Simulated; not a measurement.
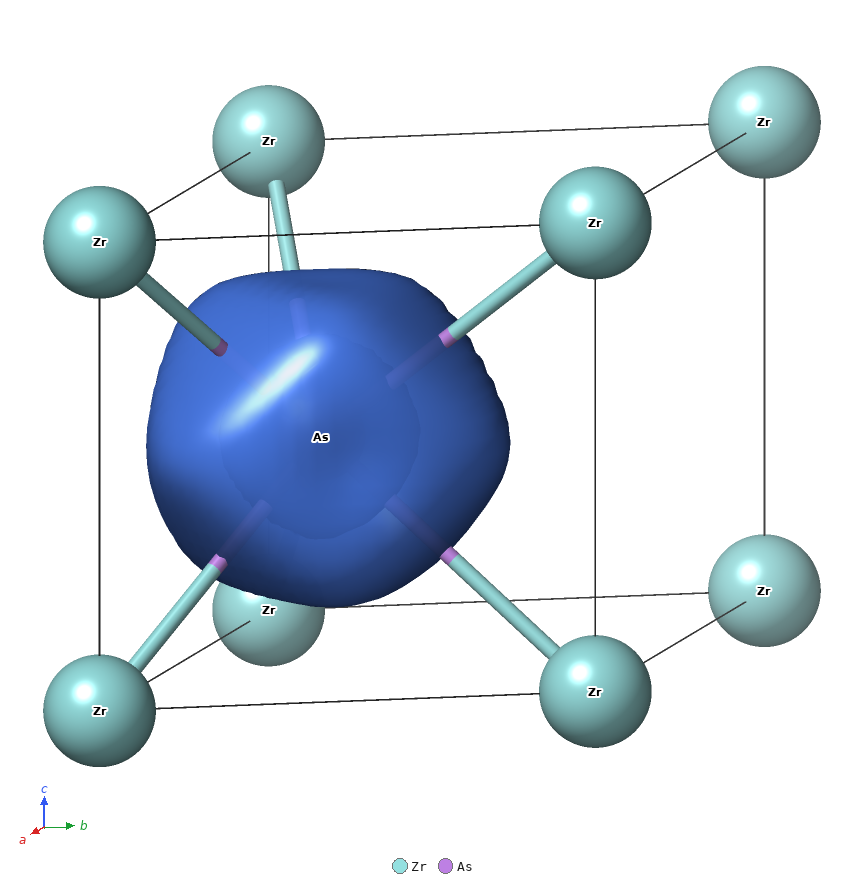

*ZrAs. Isosurface of the electron localisation function at 0.6 (blue), seen slightly off an axis. Core shells and regions of very low density are left out. Sticks mark near contacts.*

Space group P-6m2; started from the WC prototype, which need not be the ambient phase; changed on purpose from its base cell (volume × 1.040); computed pressure about −4 GPa in this cell; computed without spin polarisation.

The calculation used DFT PBE, scalar-relativistic, plane waves, PAW.

Core electrons are frozen (PAW), and the valence fields are smoothed inside the atomic spheres.

Q: Identify the bonds, lone pairs and shells in this picture.

A: The surface consists of one region wrapped around As (its valence shell), counted in one cell of 2 atoms. Regions shared between cells count once. Along the contacts the grid gives the following. Zr–As (2.80 Å): the ELF is about 0.40 at the midpoint.

Q: Does the calculation give a band gap?

A: It has no gap at the Fermi level in this calculation.

Time and hardware: the PBE fixed-volume relaxation behind this (2 atoms in its input) took 13 s of wall time on 2 threads of Arm Neoverse V2, with a peak memory of 0.4 GiB. The host was shared, so the time is rough. The program was a development build.
